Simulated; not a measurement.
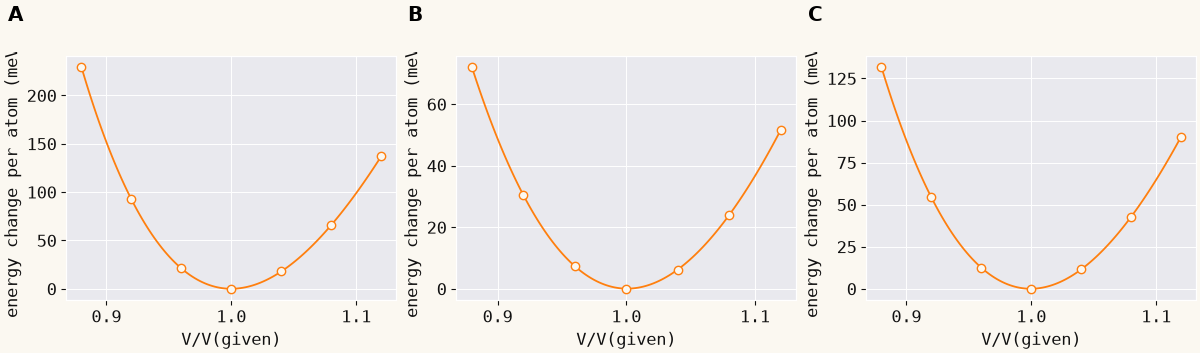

Each panel shows the energy change per atom against V/V(given) for one of these solids: Pt, Fm-3m (No. 225), 15.6 Å³/atom; V, P6_3/mmc (No. 194), 13.8 Å³/atom; Y, P6_3/mmc (No. 194), 32.8 Å³/atom.

How it was computed, with an electronic-structure code: plane-wave DFT, scalar-relativistic PAW made under PBE with cores redone for the functional, no dispersion; the given relaxed cell is scaled uniformly, energy at zero smearing counts from the unscaled cell, pressure at the given Fermi-Dirac smearing is positive in compression. Level: PBE, spin-polarised. The state reached is without moments.

> Match the panels to the solids.

A is Pt (energy change per atom from 0 meV to 229 meV, V0 15.64 Å³/atom, B0 248 GPa); B is Y (energy change per atom from 0.00 meV to 72.05 meV, V0 32.87 Å³/atom, B0 41 GPa); C is V (energy change per atom from 0 meV to 132 meV, V0 13.83 Å³/atom, B0 174 GPa).

Time and hardware: 21 timed runs behind this (PBE equation of state) took 2.6 to 12 s of wall time each (median 5.4 s), on 2 to 4 threads of Arm Neoverse V1 (where recorded). Some hosts were shared with other jobs. The program was a development build.
